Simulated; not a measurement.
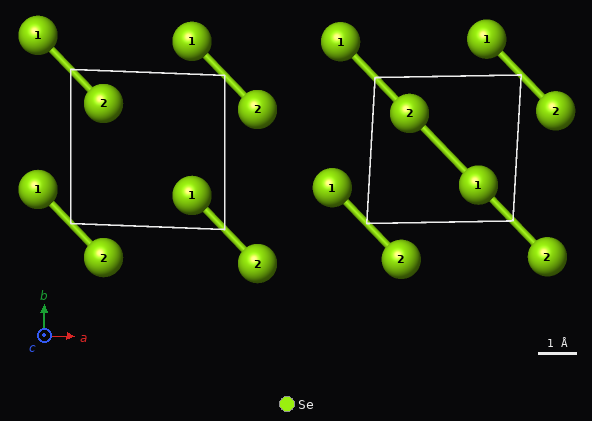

Two geometries of crystalline Se (a generated structure, set up in Cmmm) (coarse preliminary run), drawn at one scale. One is the start of a relaxation, the other its converged end. Style: ball-and-stick. Shown: the cell of the calculation, along the c axis.

Computed with DFT PBE, scalar-relativistic, plane waves, PAW. Settings: plane-wave cutoff 420 eV; k-point mesh 4 × 4 × 6; occupations gaussian; smearing width 0.1 eV; no spin polarisation; cell and atoms relaxed; force threshold 0.04 eV/Å; at most 70 steps.

### Which one is relaxed?

The right one is the relaxed one. Over 5 accepted moves (8 points after the start) the energy falls by 0.293 eV per cell of the calculation. Largest force component: 0.065 eV/Å at the start, 0.0024 eV/Å at the end. The pressure goes from −2.94 to −0.03 GPa. The line search rejected the trial steps at points 3, 6 of the run, counted from 0. The SCF was repeated once at an unchanged geometry on a basis and grid sized afresh for the cell, which shifted the energy by 0.4 meV per cell of the calculation at most. The largest moves relative to the cell, 0.20 Å, are those of Se1 and Se2. Se1 goes along [−1 1 0]. The drawn cell changes as follows: a = b 4.160 → 3.947 Å (−5.1 %), c 2.996 → 2.953 Å (−1.4 %), γ 92.2° → 85.7°; the volume changes by −11.5 %. Near-neighbour distances that change, for instance: Se1–Se2 3.445 → 2.685 Å, Se1–Se2 (another image) 2.552 → 2.686 Å. New near contacts form: Se1–Se2 (3.45 → 2.68 Å). The space group (tolerance 0.01 Å) goes from Cmmm (No. 65) to Pmmm (No. 47). Cost: 14 s on 1 thread of Arm Neoverse V2 (shared host), peak memory 0.31 GiB.

Limits of the set-up: the k-point mesh may be coarse for a cell with partly filled bands.
